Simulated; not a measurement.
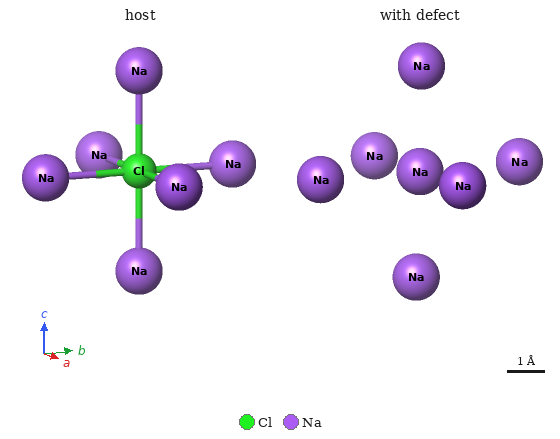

Left: perfect NaCl. Right: the same region with one point defect, after relaxing the atoms in a supercell of 64 sites. A ball-and-stick model of the atoms within 3.3 Å of one point, seen slightly off an axis.

Method: DFT, PBEsol, PAW, plane waves. Set-up: plane-wave cutoff 420 eV; k-point mesh 1 × 1 × 1; mesh shifted by (0.25, 0.25, 0.25); no spin polarisation. Fermi-Dirac smearing of 0.01 eV. A uniform background neutralises the charged cell. The axes drawn are those of the host's conventional cell.

Which defect is it?

A chlorine atom is replaced by sodium.

The charge state of the cell is −2.

What does the relaxation do around it?

In the host the Cl atom has 6 Na at 2.80 Å; the Na atom ends with 6 Na at 2.94 to 2.97 Å. Of the host's atoms, a sodium atom moves furthest from its site, by 0.20 Å. The Na atom itself moves about 0.06 Å from where it was put, the exact value depending on how a shift of the host is counted.

Limits of the set-up: the cell is charged, on a uniform background, and energies carry no finite-size correction.

The PBEsol relaxation behind this (64 atoms in its input) took 8.7 s of wall time on one NVIDIA GB300 GPU, with 8 threads of Arm Neoverse V2. The command was `dft run in.yaml --threads 8 --pin off --max-ram 118750MiB --runs-dir r --events-out ev --progress --plain --backend cuda --devices 0,`. The machine was shared, so the time is rough. The program was a development build.
